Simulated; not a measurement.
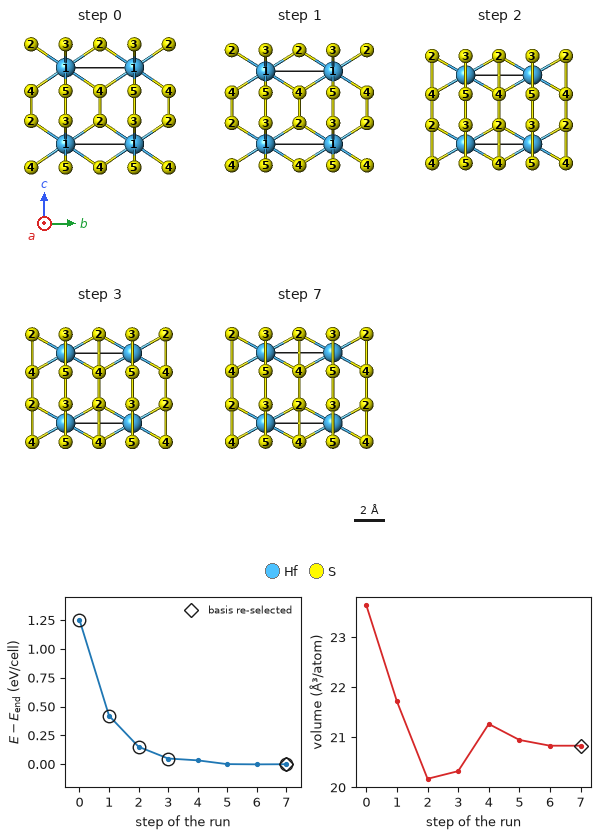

Frames of a relaxation of crystalline HfS4 (a generated structure, set up in P4/mmm) (coarse preliminary run), marked on the history of the run. The picture is a ball-and-stick view of the cell of the calculation, seen along the a axis.

Level of theory: DFT PBE, scalar-relativistic, plane waves, PAW. Set-up: plane-wave cutoff 420 eV; k-point mesh 4 × 4 × 4; occupations gaussian; smearing width 0.1 eV; no spin polarisation; cell and atoms relaxed; force threshold 0.04 eV/Å; at most 70 steps.

Question: Describe the path.

Answer: Over 6 accepted moves (7 points after the start) the energy falls by 1.253 eV per cell of the calculation. The largest force component goes from 1.7 to 0.019 eV/Å. Pressure: −7.96 GPa at the start and 0.06 GPa at the end. The SCF was repeated once at an unchanged geometry on a basis and grid sized afresh for the cell, which shifted the energy by 1.1 meV per cell of the calculation at most. The largest moves relative to the cell, 0.21 Å, are those of S2, S3, S4 and S5. S4 goes along +c. Hf stays in place. The volume changes by −11.9 %, with a = b 4.736 → 4.630 Å (−2.2 %), c 5.269 → 4.859 Å (−7.8 %). Some distances before and after: S2–S4 3.211 → 2.549 Å, S2–S4 (another image) 2.057 → 2.310 Å, Hf1–S2 2.861 → 2.643 Å. Bond angles that change, for instance: Hf1–S3–Hf1 111.7° → 122.3°, Hf1–S3–S5 124.1° → 118.8°. The space group stays P4/mmm (No. 123). Energy changes below include the shifts from bases selected anew. From step 0 to 1: S atoms move most (0.07 Å), volume −8.1 %, energy −0.832 eV per cell of the calculation. From step 1 to 2: S atoms move most (0.07 Å), volume −7.1 %, energy −0.269 eV per cell of the calculation. From step 2 to 3: S atoms move most (0.03 Å), volume +0.8 %, energy −0.102 eV per cell of the calculation. From step 3 to 7: S atoms move most (0.04 Å), volume +2.5 %, energy −49.7 meV per cell of the calculation.

| step | E − E(0), meV/atom | largest force component, eV/Å | pressure, GPa | volume, Å³/atom | note |
| --- | --- | --- | --- | --- | --- |
| 0 | 0.00 | 1.7188 | -7.96 | 23.638 |  |
| 1 | -166.41 | 0.9840 | -4.20 | 21.718 |  |
| 2 | -220.23 | 0.6791 | 2.49 | 20.173 |  |
| 3 | -240.64 | 0.4679 | 1.93 | 20.326 |  |
| 4 | -243.83 | 0.3237 | -0.69 | 21.269 |  |
| 5 | -250.39 | 0.0603 | -0.32 | 20.950 |  |
| 6 | -250.80 | 0.0189 | 0.06 | 20.835 |  |
| 7 | -250.58 | 0.0188 | 0.06 | 20.835 | same geometry, new basis |

Run time: the PBE cell relaxation behind this (5 atoms in its input) took 27 s (wall time) on one thread of Arm Neoverse V2, with a peak memory of 0.38 GiB. Launch command: `dft run input.yaml --threads 1 --pin off --max-ram 2048MiB --backend cpu --events-out ev --progress --plain --runs-dir out`. The host was shared, and the program was a development build.
